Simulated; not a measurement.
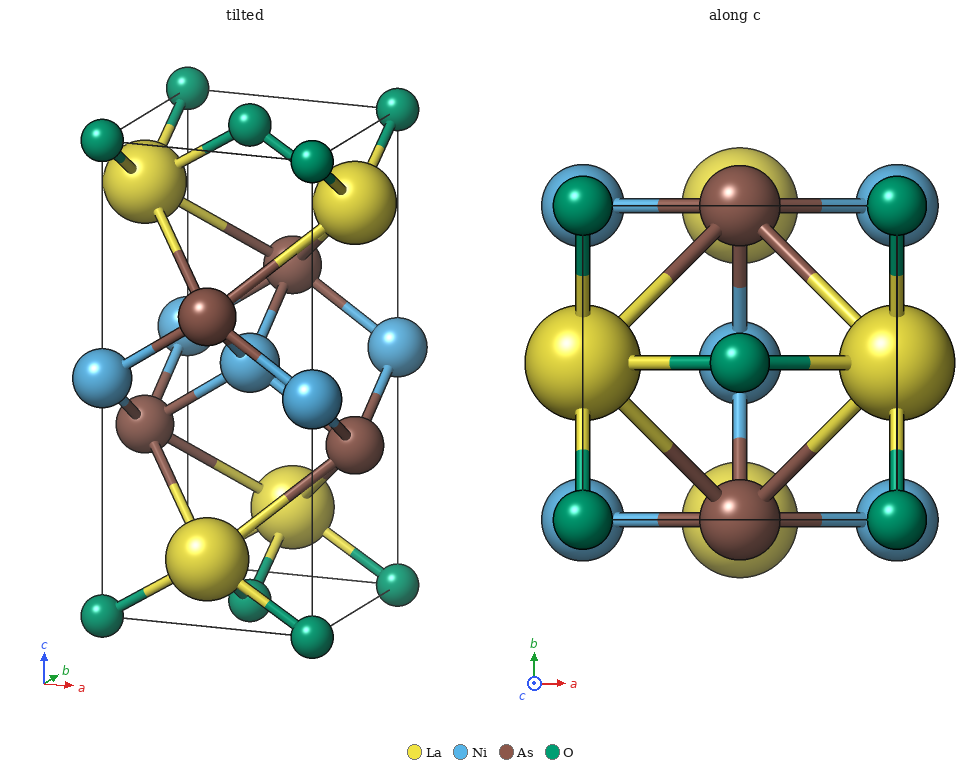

An orthographic ball-and-stick view of the structure, slightly off an axis and along the c axis. The parallelepiped is the conventional unit cell. Cell: a = 4.07 Å, b = 4.07 Å, c = 8.81 Å, α = 90.00°, β = 90.00°, γ = 90.00°.

Shown is a generated cell, made by putting these elements into a known structure type (the compound may or may not exist in this form), as it stood before any relaxation. It was run through an electronic-structure code as a DFT input.

> Describe the arrangement of the atoms.

The structure is one of LaNiAsO. It belongs to space group P4/nmm (No. 129) and has a primitive tetragonal lattice. Cell content 2 La, 2 Ni, 2 As, 2 O; Z = 2. La bonds to four As and four O (about 3.4 Å to As, 2.4 Å to O). Ni sits among four As in a tetrahedral arrangement at about 2.4 Å. Each As atom has four La and four Ni (about 3.4 Å to La, 2.4 Å to Ni) around it. The coordination shell of O holds four La in a distorted tetrahedral arrangement at about 2.4 Å. The bonds build a three-dimensional framework.

The numbers come from DFT, PAW plane waves, r2SCAN+U, using an energy cutoff of 500 eV, a 5×5×2 k-point grid, Fermi-Dirac smearing of 0.085 eV, U_eff = 6.45 eV on Ni d, collinear spins.

> Which atoms carry magnetic moments in this run, and how do they order?

The state reached is ferromagnetic. Sizes: Ni 1.0 μB; net moment 1.9 μB in the run's cell of 8 atoms.

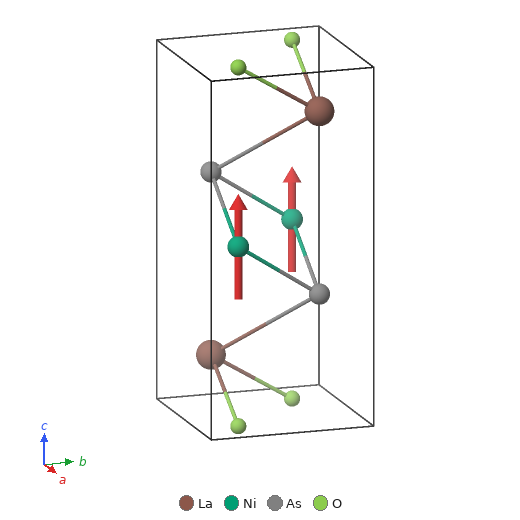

Site moments above 0.25 μB as arrows, small induced ones on non-metal atoms left out (red along the largest or up, blue against, purple across). The run's cell of 8 atoms is drawn, so axes and origin can differ from the first picture.

> What is the band gap, if any?

No gap: in this calculation bands cross the Fermi level.

> How charged are the atoms, by the Bader scheme?

La +2.01 e; Ni +0.21 e; As -0.87 e; O -1.35 e.

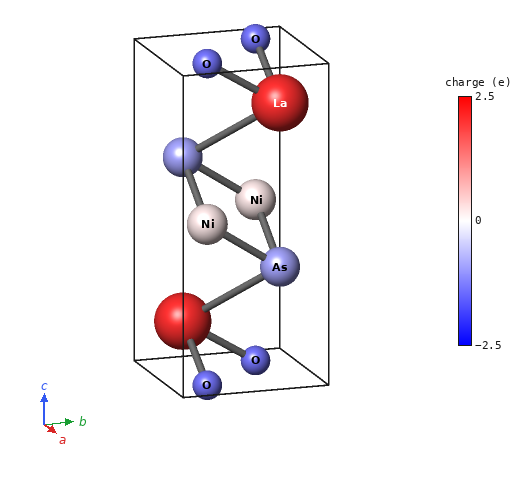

The atoms coloured by those charges. The run's cell of 8 atoms is drawn, so axes and origin can differ from the first picture.

> Does this geometry sit at a stationary point of the energy?

No. The largest force is 0.53 eV/Å, on As. The pressure is 1.1 GPa. The stress isn't hydrostatic: its largest component is 2.3 GPa in size.

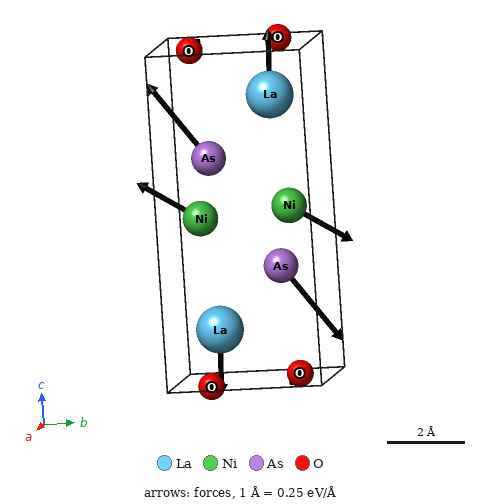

The forces as arrows. The run's cell of 8 atoms is drawn, so axes and origin can differ from the first picture.

Run time: the run behind this (8 atoms in its input) took 3.4 min of wall time on one thread (processor not recorded). The program was a development build.
